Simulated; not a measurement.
System: Sb$_{2}$Au.

```
Sb Au
1.0
     3.14536    0.00000    0.00000
     0.00000    3.14536    0.00000
     0.00000    0.00000    7.74332
Sb Au
2 1
Direct
  0.50000 0.50000 0.28732
  0.50000 0.50000 0.71268
  0.00000 0.00000 0.00000
```

Space group P4/mmm; a structure generated by program, which may or may not match a known phase; computed without spin polarisation.

All numbers below come from DFT PBE, scalar-relativistic, plane waves, PAW.

**What can the converged valence pseudo-density and electron localisation function tell about the bonding?**

Sb–Au (3.15 Å): ρ is about 0.2 e/Å³ halfway; the ELF is about 0.25 at the midpoint: no shared electron pair shows on this line.
Bader's partition of the density gives Sb +0.16 and Au −0.32 e.

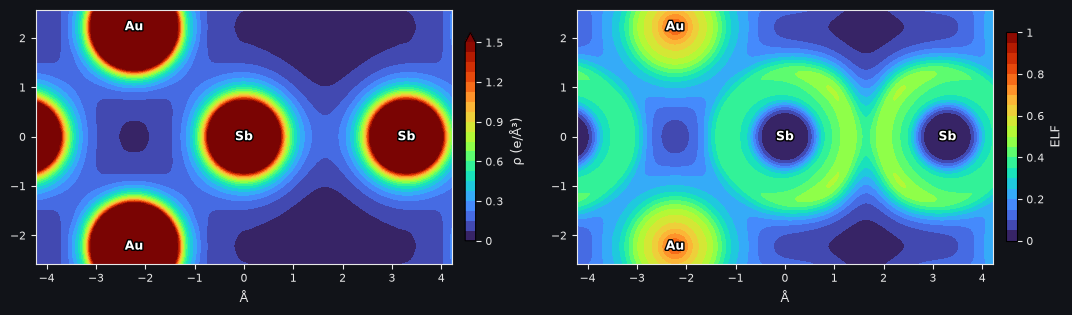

Computed valence pseudo-density and electron localisation function on the (11̄0) plane of the conventional cell, in this order. 

In a PAW calculation such maps are meaningful between the atoms, not at the nuclei.

Cost: the PBE single point behind this (3 atoms in its input) needed 54 s of wall time on one thread of Intel Xeon at 2.8 GHz (Skylake/Cascade Lake), with a peak memory of 0.81 GiB. The host was shared with other jobs. The program was a development build.
